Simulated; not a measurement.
TaNO

```
CELL_PARAMETERS angstrom
5.08787 0.00000 0.00000
0.00000 5.14904 0.00000
-0.90245 0.00000 5.22462
ATOMIC_POSITIONS crystal
Ta 0.29249 0.04859 0.21832
Ta 0.70751 0.54859 0.28168
Ta 0.70751 0.95141 0.78168
Ta 0.29249 0.45141 0.71832
N 0.45066 0.75634 0.47331
N 0.54934 0.25634 0.02669
N 0.54934 0.24366 0.52669
N 0.45066 0.74366 0.97331
O 0.06102 0.32268 0.35154
O 0.93898 0.82268 0.14846
O 0.93898 0.67732 0.64846
O 0.06102 0.17732 0.85154
```

Space group P2₁/c; computed pressure about −11 GPa in this cell.

The calculation used DFT, PBE, plane-wave PAW, default files, scalar-relativistic, frozen cores.

> What can the converged valence pseudo-density and electron localisation function tell about the bonding?

Ta–N (2.08 Å): ρ is about 0.82 e/Å³ halfway; the ELF peaks at about 0.85 in the valence shell of N, 0.7 Å from its nucleus, and is about 0.35 at the midpoint.

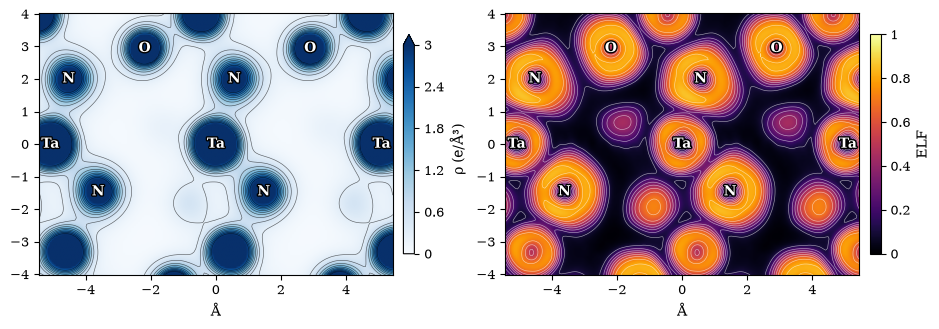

Computed valence pseudo-density and electron localisation function on the (011̄) plane of the conventional cell, in this order. Atoms just off the plane (Ta, 0.4 Å away and O, 0.9 Å away) can leave unmarked features too.

In a PAW calculation such maps are meaningful between the atoms, not at the nuclei.

Cost: the run behind this (12 atoms in its input) took 33 s on 4 threads of Intel Xeon 6975P-C (Granite Rapids), with a peak memory of 0.95 GiB. Launch command: `dft run input.yaml --threads 4 --pin off --max-ram 8192MiB --backend cpu --events-out ev --progress --plain --runs-dir out`. The host was shared, so the time is rough. The program was a development build.
